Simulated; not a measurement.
# Mo2Se4 sheet: levels of theory

The task, for Mo2Se4 sheet: compare levels of theory; the runs are relaxing the atoms and single point.

Method: DFT PBE+D3(BJ), scalar-relativistic, plane waves, PAW, and further levels as typed in the inputs.

### 1 Starting point

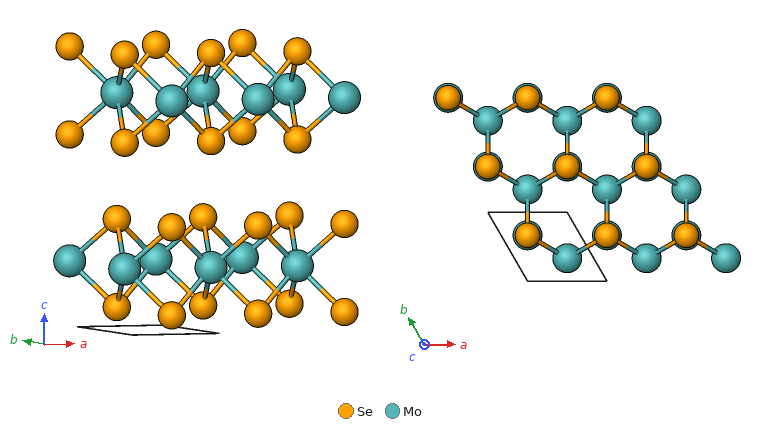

Start, viewed from the side (left, normal up) and from above (right); selenium orange, molybdenum teal. 3×3×1 cells are drawn.

Structure file:

```cif
data_structure
_symmetry_space_group_name_H-M 'P 1'
_symmetry_Int_Tables_number 1
_cell_length_a 3.2900
_cell_length_b 3.2900
_cell_length_c 25.8000
_cell_angle_alpha 90.000
_cell_angle_beta 90.000
_cell_angle_gamma 120.000
_cell_volume 241.85
loop_
_atom_site_label
_atom_site_type_symbol
_atom_site_fract_x
_atom_site_fract_y
_atom_site_fract_z
_atom_site_occupancy
Se1 Se 0.66667 0.33333 0.31008 1
Mo1 Mo 0.33333 0.66667 0.37481 1
Se2 Se 0.66667 0.33333 0.43953 1
Se3 Se 0.33333 0.66667 0.56047 1
Mo2 Mo 0.66667 0.33333 0.62519 1
Se4 Se 0.33333 0.66667 0.68992 1
```

### 2 Relaxing the atoms: Mo2Se4 sheet, no spin

Input file input.yaml:

```yaml
crystal:
  lattice:
    - [3.29, 0.0, 0.0]
    - [-1.645, 2.8492235785, 0.0]
    - [0.0, 0.0, 25.8]
  atoms:
    - { symbol: Se, position: [0.6666666667, 0.3333333333, 0.3100775194] }
    - { symbol: Mo, position: [0.3333333333, 0.6666666667, 0.3748062016] }
    - { symbol: Se, position: [0.6666666667, 0.3333333333, 0.4395348837] }
    - { symbol: Se, position: [0.3333333333, 0.6666666667, 0.5604651163] }
    - { symbol: Mo, position: [0.6666666667, 0.3333333333, 0.6251937984] }
    - { symbol: Se, position: [0.3333333333, 0.6666666667, 0.6899224806] }
scf:
  occupations: { method: fixed }
  n_extra_bands: 6
output:
  forces: true
  stress: false
  write_density: true
  write_potential: true
  elf: true
  volumetric_format: npy
kpoints:
  mp_grid: { grid: [12, 12, 1] }
efield:
  axis: 3
  dipole_correction: true
hamiltonian:
  xc: pbe
  dispersion: d3bj
relax:
  f_tol: 0.005
  max_steps: 120
```

Run with:

```sh
dft run input.yaml --threads 4 --pin off --max-ram 11264MiB --backend cpu --events-out ev --progress --plain --runs-dir out
```

The log of the run:

```text
Warning: RAYON_NUM_THREADS=4 ignored (pool sized by the plan → 4); use --threads N
scf.n_extra_bands = 6 over 46 filled bands (N_el = 92.0): the run solves 52 bands
Engine: dft, x86_64-unknown-linux-gnu
Pseudopotentials: kind: paw
Pseudopotential: Se, paw, valence charge 16, recommended cutoff 420 eV (normal), Se.paw
Pseudopotential: Mo, paw, valence charge 14, recommended cutoff 420 eV (normal), Mo.paw
Functional definition: PBE
  parameter kappa = 0.804
  parameter beta = 0.06672455060314922
  exchange = pbe_x(kappa = kappa, mu = beta*pi^2/3)
  correlation = pbe_c(beta = beta)
Crystal: 6 atoms, lattice volume = 241.848 Å³
Basis set: ecut = 420 eV, 4827 PW (Γ), exchange–correlation on 48×48×360 points (8 copies of the dense FFT grid, shifted against one another)
Bands: 52, of which v1, the nominal top of the filled ones, is band 46 counted from 1 (45 counted from 0)
Symmetry: 6 space group operations
k-points: 19 of 144 (time reversal used)
Non-local potential: Se, projectors of the file, l = 0: 2, l = 1: 2, l = 2: 3, l = 3: 1
Non-local potential: Mo, projectors of the file, l = 0: 3, l = 1: 2, l = 2: 2, l = 3: 1
PAW form: soft (Blöchl's): semilocal exchange-correlation on the pseudo side does not see the compensation charge
PAW one-centre angular grid: Se, 590 points (default); XC on 64 Gauss nodes
PAW one-centre angular grid: Mo, 590 points (default); XC on 64 Gauss nodes
Initial density: superposition of atomic densities (neutral atoms: chi_scale 0, normalization atom), corrected by the library's trained network
Initial wavefunctions: pseudopotential atomic-orbital guess
Functional: x = pbe(κ = 0.804, μ = 0.2195149727645171), c = pbe(β = 0.06672455060314922)
SCF iter   1: F=—  HF=-31794.830316 eV  |F-HF|=—  |Δ(HF+E_count)|=         —  Δρ=3.93e-3  dr2=1.57e-1  ethr=1.77e-3  p=0.000 e·Å  D=1.07e-13 V/Å  ΔV_dip=-0.00 eV  dr2_dipole=1.45e-8  V_vac-E_F(+/−)=4.81/4.81 eV  ⟨swp⟩=5.1  Hψ=3268  notcnv=0  defer=50
efield: sawtooth ramp at fractional position 0.9500 (placed from the atoms, in the widest stretch of the axis that holds none; the zero of the levels goes with the place), width 0.1000; the density the first Hamiltonian is built on has a dipole p = 0.000 e·Å; the dipole correction subtracts the counter field D = 1.07e-13 V/Å, which shifts the + side's vacuum level by -0.00 eV against the − side's; the planar-averaged density in the ramp window peaks in size at 2.0e-5 e/Å³
preconditioner: auto → Resta (q_TF=auto, 2.322 Å⁻¹)  ε∞=4.8  [insulator: Δε(μ)=1.152 eV  Ē_g=7.381 eV  n_scr=48 (ndim 8)  ℏωp=14.3 eV  f_vac=0.499  ε∞_Penn≈4.8  vacuum switching on, ρ_ref=4.0e-3 e/Å³]
SCF iter   2: F=—  HF=-31794.828983 eV  |F-HF|=—  |Δ(HF+E_count)|=   1.33e-3  Δρ=2.47e-3  dr2=4.21e-2  ethr=1.71e-4  p=-0.000 e·Å  D=-1.55e-5 V/Å  ΔV_dip=0.00 eV  dr2_dipole=3.05e-8  V_vac-E_F(+/−)=5.12/5.12 eV  ⟨swp⟩=2.7  Hψ=1439  notcnv=0  defer=71
density mixer auto → msr1: gapped (density of states about μ 0.20 of a free-electron gas's, 48 screened modes)
SCF iter   3: F=—  HF=-31794.827011 eV  |F-HF|=—  |Δ(HF+E_count)|=   1.97e-3  Δρ=1.51e-3  dr2=1.97e-3  ethr=4.57e-5  p=-0.000 e·Å  D=-1.77e-6 V/Å  ΔV_dip=0.00 eV  dr2_dipole=1.02e-10  V_vac-E_F(+/−)=5.03/5.03 eV  ⟨swp⟩=2.2  Hψ=1239  notcnv=0  defer=76
SCF iter   4: F=—  HF=-31794.829750 eV  |F-HF|=—  |Δ(HF+E_count)|=   2.74e-3  Δρ=2.97e-4  dr2=4.99e-4  ethr=2.14e-6  p=-0.000 e·Å  D=-7.37e-6 V/Å  ΔV_dip=0.00 eV  dr2_dipole=1.00e-8  V_vac-E_F(+/−)=5.08/5.08 eV  ⟨swp⟩=3.7  Hψ=2015  notcnv=0  defer=76
SCF iter   5: F=—  HF=-31794.829629 eV  |F-HF|=—  |Δ(HF+E_count)|=   1.21e-4  Δρ=8.62e-5  dr2=6.84e-5  ethr=5.42e-7  p=0.000 e·Å  D=2.78e-6 V/Å  ΔV_dip=-0.00 eV  dr2_dipole=9.22e-10  V_vac-E_F(+/−)=5.08/5.08 eV  ⟨swp⟩=2.3  Hψ=1352  notcnv=0  defer=76
SCF iter   6: F=—  HF=-31794.829625 eV  |F-HF|=—  |Δ(HF+E_count)|=   3.99e-6  Δρ=4.73e-5  dr2=7.01e-6  ethr=7.44e-8  p=-0.000 e·Å  D=-2.16e-7 V/Å  ΔV_dip=0.00 eV  dr2_dipole=1.62e-11  V_vac-E_F(+/−)=5.08/5.08 eV  ⟨swp⟩=2.1  Hψ=1213  notcnv=0  defer=76
SCF iter   7: F=—  HF=-31794.829626 eV  |F-HF|=—  |Δ(HF+E_count)|=   1.21e-6  Δρ=2.35e-5  dr2=8.99e-6  ethr=7.62e-9  p=-0.000 e·Å  D=-5.71e-8 V/Å  ΔV_dip=0.00 eV  dr2_dipole=1.33e-11  V_vac-E_F(+/−)=5.08/5.08 eV  ⟨swp⟩=2.6  Hψ=1889  notcnv=0  defer=76
SCF iter   8: F=—  HF=-31794.829626 eV  |F-HF|=—  |Δ(HF+E_count)|=   7.88e-7  Δρ=9.13e-6  dr2=1.42e-6  ethr=7.62e-9  p=0.000 e·Å  D=6.65e-7 V/Å  ΔV_dip=-0.00 eV  dr2_dipole=8.61e-11  V_vac-E_F(+/−)=5.09/5.09 eV  ⟨swp⟩=2.0  Hψ=1099  notcnv=0  defer=76
SCF iter   9: F=-31794.829625 eV  HF=-31794.829626 eV  |F-HF|=4.63e-8  |Δ(HF+E_count)|=   1.14e-7  Δρ=2.00e-6  dr2=6.24e-8  ethr=6.79e-10  p=-0.000 e·Å  D=-1.17e-6 V/Å  ΔV_dip=0.00 eV  dr2_dipole=1.59e-10  V_vac-E_F(+/−)=5.09/5.09 eV  ⟨swp⟩=10.8  Hψ=8346  notcnv=0
SCF 1 converged in 9 iterations: F = -31794.829625 eV  dr2 = 6.24e-8
relax step   1: F+E_penalty+E_count = -31794.82962548 eV  Δ(F+E_penalty+E_count) = +0.000e0 eV  max|allowed force component| = 5.439e-2 eV/Å  Δτ_max = 0.0000 Å  (9 SCF iters, dr2 threshold 6.25e-7 eV, accepted)
[... 18 lines left out ...]
relax step   2: F+E_penalty+E_count = -31794.81070342 eV  Δ(F+E_penalty+E_count) = +1.892e-2 eV  max|allowed force component| = 2.276e-1 eV/Å  Δτ_max = 0.1628 Å  (10 SCF iters, dr2 threshold 1.85e-7 eV, rejected (line search))
[... 15 lines left out ...]
relax step   3: F+E_penalty+E_count = -31794.83178291 eV  Δ(F+E_penalty+E_count) = -2.157e-3 eV  max|allowed force component| = 9.571e-3 eV/Å  Δτ_max = 0.0338 Å  (10 SCF iters, dr2 threshold 1.00e-7 eV, accepted)
[... 12 lines left out ...]
relax step   4: F+E_penalty+E_count = -31794.83195979 eV  Δ(F+E_penalty+E_count) = -1.769e-4 eV  max|allowed force component| = 4.152e-3 eV/Å  Δτ_max = 0.0145 Å  (8 SCF iters, accepted)
NSCF: frozen V_eff on 19 k-points
the band table was solved once a step of the walk had ended and its energy, with any forces and stress, was formed, with the checks that follow a solve (4726 applications of the Hamiltonian). They found nothing against the state; the energy, forces and stress were not computed again (output.eigenvalues in the input reference)
WARN: The input density's exchange-correlation potential varies sharply where the density is thin. Do not read a vacuum level from v_tot or v_xc, or from such a field of the output density. On a cell that repeats whose density bears no net charge and no dipole along the vacuum's axis use v_es (v_loc + v_h of the components); under efield.dipole_correction with no amplitude use v_es + v_field, which holds any external_charges[].barrier, or the levels of the report's work_function block, which leave it out; under a non-zero efield.amplitude the vacuum is tilted and has no level; on a cell that repeats and bears such a dipole with no correction it is tilted too, and efield.dipole_correction with no amplitude gives each side of its ramp a level where efield: is served; in a cell that repeats whose density bears a net charge (total_charge, or a fill off its count) it is curved and has none; of a slab under crystal.periodic whose density bears no net charge use v_es, which has a level on each side, short of where the two are joined; of another it falls or rises all the way out and has none; of a slab beside external_charges read slab_vacuum_level instead, which it has where they leave it neutral. The grid or the basis barely resolves most such structure, and the values can differ between equally converged runs; as a rule a tighter scf.convergence.dr2_threshold does not remove it. Where the density itself ripples (under the LDA too) a higher basis.ecutwfc lessens it. The files hold the spikes' plane waves up to the density's cutoff. Files: v_tot and the like, and their columns of v_z.tsv (output.write_potential); v_xc and the like, and their columns of v_comp_z.tsv (output.write_potential_components); where files of the output density stand in their place, no point of their own thin density is over the threshold below, and this is of outcome.potential() and, of a run that writes arrays (npy), the arrays of these names. Measured: with its Gaussian average of σ = 0.25 Å subtracted twice, the exchange-correlation potential is over 0.1 eV at 6 of the grid points where the equally averaged density (valence and model cores) is under 1e-3 e/Å³, and 0.114 eV at the most among them, at an averaged density of 9.5e-8 e/Å³. See output.write_potential in the manual, Limitations
SCF converged after 8 iterations
Stability not checked: this state was not tested for a lower state beside it, because the mixer in use, unlike msr1, does not test its closes by its own steps (another_mixer; see scf.mixing.algorithm and scf.lower_state_search)
Free energy (F): -31794.831960 eV
Harris-Foulkes:  -31794.831960 eV  (|F-HF|=1.31e-8)
Internal energy: -31794.831960 eV  (E = F + TS)
E sigma→0 (E₀):  -31794.831960 eV
Fermi energy:    3.668006 eV
Dipole field:    D = 0.000001 V/Å  (p = 0.000002 e·Å, saw-weighted, corrected)
Work function:   Φ+ = 5.0197 eV   Φ− = 5.0197 eV
Levels:          The Fermi level and band energies are counted from a zero that moves with the ramp; work functions are not
--- Per-component energies (eV) ---
  E_band       = -2424.172340
  E_kinetic    = 1359.203506
  E_local      = -110145.701874  (includes V_loc(G=0)·N_el)
  E_nonlocal   = -2095.826566
  E_hartree    = 54362.318777
  E_xc         = -785.801147
  E_vxc        = -853.474178  (∫ρ·V_xc dr)
  E_paw        = -14048.315115  (= ΣΔE_a)
  E_vpaw       = 586.983357  (= ΣTr[D̂ρ^β])
  E_aug_tail   = -0.002262  (compensation charges beyond the density's cutoff)
  E_efield     = 0.000000  (sawtooth field / dipole correction)
  E_vefield    = 0.000000  (∫n·V_field dr)
  E_ewald      = 39561.745355
  E_disp       = -2.452634  (pairwise vdW)
  E_smearing   = -0.000000  (= −TS)
  E_closure    = -0.000000  (closes the sum)
  Σ components = -31794.831960   (vs F -31794.831960, Δ=0.00e0)
--- Forces (eV/Å), atoms counted from 1 ---
  atom   1  Se     0.00000000     0.00000000     0.00166717
  atom   2  Mo     0.00000000    -0.00000000     0.00017570
  atom   3  Se     0.00000000     0.00000000    -0.00415177
  atom   4  Se     0.00000000    -0.00000000     0.00414978
  atom   5  Mo     0.00000000     0.00000000    -0.00018247
  atom   6  Se     0.00000000    -0.00000000    -0.00165862
  max |Σ_I F_I| component: 2.20e-7 eV/Å
--- Band table (eV; the first three rows and the last of 19) ---
  k-point 0: bands = ["-57.4195", "-57.4195", "-44.0129", "-44.0129", "-44.0129", "-44.0129", "-43.9939", "-43.9939", "-43.9939", "-43.9939", "-43.9777", "-43.9777", "-43.9773", "-43.9773", "-43.9634", "-43.9631", "-43.9520", "-43.9520", "-43.9520", "-43.9520", "-43.9354", "-43.9354", "-31.5787", "-31.5787", "-31.3885", "-31.3885", "-31.3885", "-31.3885", "-11.0060", "-10.8117", "-10.0134", "-9.7555", "-2.4597", "-1.7962", "0.8735", "1.2664", "1.2664", "1.2772", "1.2772", "2.1026", "2.2501", "2.2501", "2.2809", "2.2809", "2.9098", "3.6680", "6.2451", "6.2451", "6.3021", "6.3021", "6.4660", "6.4660"]
[... 3 lines left out ...]
--- Relaxed structure (4 steps of the walk, 3 accepted, 0 SCFs on fresh bases) ---
  F+E_penalty+E_count = -31794.83195979 eV   max|allowed force component| = 4.152e-3 eV/Å
  atoms:
    - { symbol: Se, position: [0.6666666666666666, 0.3333333333333333, 0.31185434210530694] }
    - { symbol: Mo, position: [0.33333333333333326, 0.6666666666666666, 0.3766355582847328] }
    - { symbol: Se, position: [0.6666666666666666, 0.3333333333333333, 0.4414048881892709] }
    - { symbol: Se, position: [0.33333333333333326, 0.6666666666666666, 0.5585951184037198] }
    - { symbol: Mo, position: [0.6666666666666666, 0.3333333333333333, 0.6233644474712453] }
    - { symbol: Se, position: [0.33333333333333326, 0.6666666666666666, 0.688145645545724] }
```

Wall time 25 s (4 threads of Intel Xeon Platinum 8488C (Sapphire Rapids), shared host); peak memory 0.82 GiB.

Step by step:

```csv
step,energy from step 1 (eV/cell),largest force component (eV/Å)
1,0.0000,0.0544
2,0.0189,0.2276
3,-0.0022,0.0096
4,-0.0023,0.0042
```

Step 1 is the start. Step 2 was tried and not accepted.

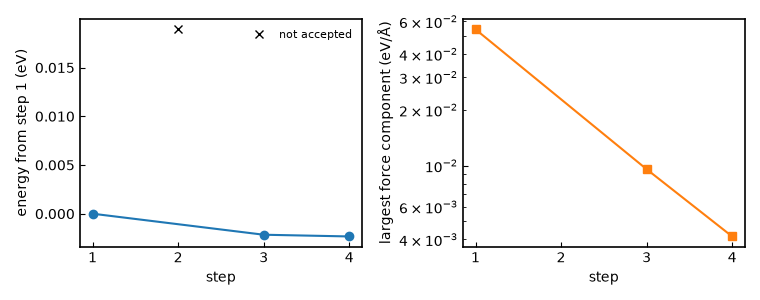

Energy and largest force along the relaxation.

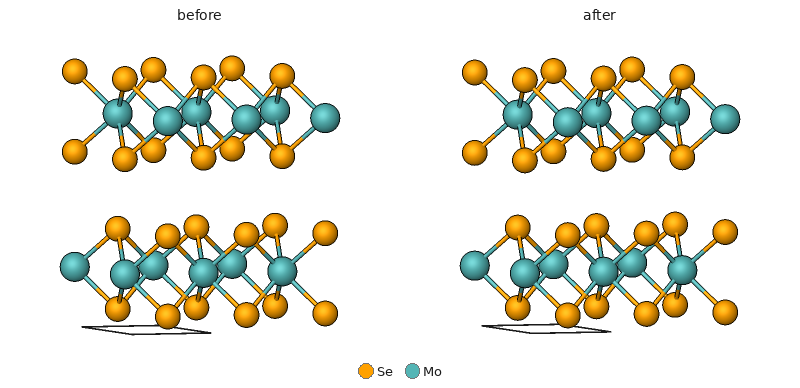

The structure before (left) and after (right) the relaxation, drawn at the same scale. The change is too small to see at this scale.

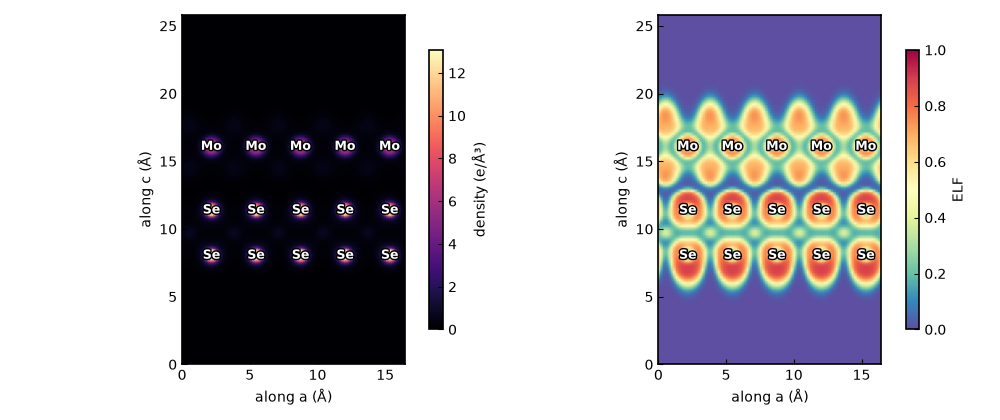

Density (left) and ELF (right) in a lattice plane of the grid's cell (edges 3.29 and 25.80 Å, at 0.333 of the third edge), which holds Se and Mo. Only atoms in the plane are labelled; the density scale stops at 13.07 e/Å³. Both are smooth fields of the valence electrons: close to the nuclei they are not physical.

Outside the cores ELF peaks at 0.89 beside Se, off the lines to its neighbours, 1.1 Å from Se; 0.79 on the Se–Mo line, 0.9 Å from Se.

### 3 Single point: LDA

It takes the final geometry of step 2.

Input file input.yaml:

```yaml
crystal:
  lattice:
    - [3.29, 0.0, 0.0]
    - [-1.645, 2.8492235785, 0.0]
    - [0.0, 0.0, 25.8]
  atoms:
    - { symbol: Se, position: [0.6666666667, 0.3333333333, 0.3118543421] }
    - { symbol: Mo, position: [0.3333333333, 0.6666666667, 0.3766355583] }
    - { symbol: Se, position: [0.6666666667, 0.3333333333, 0.4414048882] }
    - { symbol: Se, position: [0.3333333333, 0.6666666667, 0.5585951184] }
    - { symbol: Mo, position: [0.6666666667, 0.3333333333, 0.6233644475] }
    - { symbol: Se, position: [0.3333333333, 0.6666666667, 0.6881456455] }
scf:
  occupations: { method: fixed }
  n_extra_bands: 6
output:
  eigenvalues: true
kpoints:
  mp_grid: { grid: [12, 12, 1] }
efield:
  axis: 3
  dipole_correction: true
hamiltonian:
  xc: lda
```

Run with:

```sh
dft run input.yaml --threads 4 --pin off --max-ram 11264MiB --backend cpu --events-out ev --progress --plain --runs-dir out
```

The log of the run (excerpt; [...] marks lines left out):

```text
[...]
SCF converged after 10 iterations
Free energy (F): -31222.938372 eV
[...]
E sigma→0 (E₀):  -31222.938372 eV
Fermi energy:    3.396866 eV
Dipole field:    D = 0.000055 V/Å  (p = 0.000074 e·Å, saw-weighted, corrected)
Work function:   Φ+ = 5.2731 eV   Φ− = 5.2746 eV
Levels:          The Fermi level and band energies are counted from a zero that moves with the ramp; work functions are not
[...]
--- Band table (eV; the first three rows and the last of 19) ---
[...]
```

It took 7.4 s on 4 threads of Intel Xeon Platinum 8488C (Sapphire Rapids), shared host; peak memory 0.73 GiB.

### 4 Single point: PBE

It takes the final geometry of step 2.

Edit input.yaml of step 3 so:

```diff
@@ -23,2 +23,2 @@
 hamiltonian:
-  xc: lda
+  xc: pbe
```

Run with:

```sh
dft run input.yaml --threads 4 --pin off --max-ram 11264MiB --backend cpu --events-out ev --progress --plain --runs-dir out
```

The log of the run (excerpt; [...] marks lines left out):

```text
Warning: RAYON_NUM_THREADS=4 ignored (pool sized by the plan → 4); use --threads N
scf.n_extra_bands = 6 over 46 filled bands (N_el = 92.0): the run solves 52 bands
[...]
[... 4 set-up lines as earlier in the session ...]
[...]
Crystal: 6 atoms, lattice volume = 241.848 Å³
Basis set: ecut = 420 eV, 4827 PW (Γ)
Bands: 52, of which v1, the nominal top of the filled ones, is band 46 counted from 1 (45 counted from 0)
[... 1 set-up line as earlier in the session ...]
k-points: 19 of 144 (time reversal used)
[...]
SCF iter   1: F=—  HF=-31792.380610 eV  |F-HF|=—  |Δ(HF+E_count)|=         —  Δρ=3.96e-3  dr2=1.63e-1  ethr=1.77e-3  p=0.000 e·Å  D=4.11e-9 V/Å  ΔV_dip=-0.00 eV  dr2_dipole=1.95e-8  V_vac-E_F(+/−)=4.74/4.74 eV  ⟨swp⟩=5.1  Hψ=3273  notcnv=0  defer=50
[...]
density mixer auto → msr1: gapped (density of states about μ 0.21 of a free-electron gas's, 48 screened modes)
[...]
SCF iter   8: F=-31792.379301 eV  HF=-31792.379301 eV  |F-HF|=1.17e-8  |Δ(HF+E_count)|=   8.89e-7  Δρ=3.81e-6  dr2=9.67e-8  ethr=1.09e-10  p=-0.000 e·Å  D=-6.58e-7 V/Å  ΔV_dip=0.00 eV  dr2_dipole=6.91e-11  V_vac-E_F(+/−)=5.02/5.02 eV  ⟨swp⟩=11.2  Hψ=4529  notcnv=0
[...]
SCF converged after 8 iterations
Free energy (F): -31792.379301 eV
[...]
E sigma→0 (E₀):  -31792.379301 eV
Fermi energy:    3.668235 eV
Dipole field:    D = 0.000010 V/Å  (p = 0.000013 e·Å, saw-weighted, corrected)
Work function:   Φ+ = 5.0200 eV   Φ− = 5.0202 eV
Levels:          The Fermi level and band energies are counted from a zero that moves with the ramp; work functions are not
[...]
--- Band table (eV; the first three rows and the last of 19) ---
[...]
```

Run time: 7.2 s. Hardware: 4 threads of Intel Xeon Platinum 8488C (Sapphire Rapids), shared host; peak memory 0.74 GiB.

### 5 Single point: r2SCAN

It takes the final geometry of step 2.

Edit input.yaml of step 4 so:

```diff
@@ -17,2 +17,6 @@
   eigenvalues: true
+  write_density: true
+  write_potential: true
+  elf: true
+  volumetric_format: npy
 kpoints:
@@ -23,2 +27,2 @@
 hamiltonian:
-  xc: pbe
+  xc: r2scan
```

Run with:

```sh
dft run input.yaml --threads 4 --pin off --max-ram 11264MiB --backend cpu --events-out ev --progress --plain --runs-dir out
```

The log of the run (excerpt; [...] marks lines left out):

```text
[...]
WARN: The output density's exchange-correlation potential varies sharply where the density is thin. Do not read a vacuum level from v_tot or v_xc, or from such a field of the output density. On a cell that repeats whose density bears no net charge and no dipole along the vacuum's axis use [...]
SCF converged after 10 iterations
Stability not checked: this state was not tested for a lower state beside it, because the mixer in use, unlike msr1, does not test its closes by its own steps (another_mixer; see scf.mixing.algorithm and scf.lower_state_search)
Free energy (F): -31852.093821 eV
[...]
E sigma→0 (E₀):  -31852.093821 eV
Fermi energy:    3.481130 eV
Dipole field:    D = -0.000001 V/Å  (p = -0.000002 e·Å, saw-weighted, corrected)
Work function:   Φ+ = 5.2299 eV   Φ− = 5.2298 eV
Levels:          The Fermi level and band energies are counted from a zero that moves with the ramp; work functions are not
[...]
--- Band table (eV; the first three rows and the last of 19) ---
[...]
```

Run time: 15 s. Hardware: 4 threads of Intel Xeon Platinum 8488C (Sapphire Rapids), shared host; peak memory 1.2 GiB.

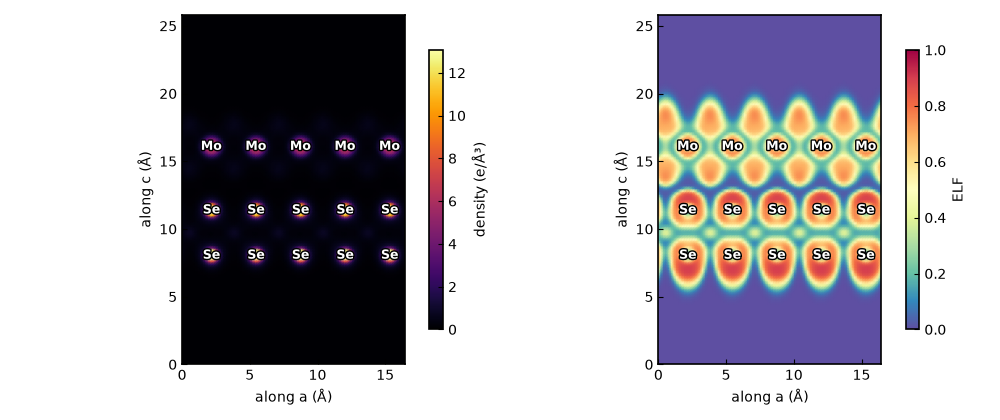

Density (left) and ELF (right) in a lattice plane of the grid's cell (edges 3.29 and 25.80 Å, at 0.333 of the third edge), which holds Se and Mo. Only atoms in the plane are labelled; the density scale stops at 13.07 e/Å³. Both are smooth fields of the valence electrons: close to the nuclei they are not physical.

The highest ELF values outside the cores: 0.90 beside Se, off the lines to its neighbours, 1.1 Å from Se; 0.80 on the Se–Mo line, 0.9 Å from Se.

(Continued in part 2 of 2.)
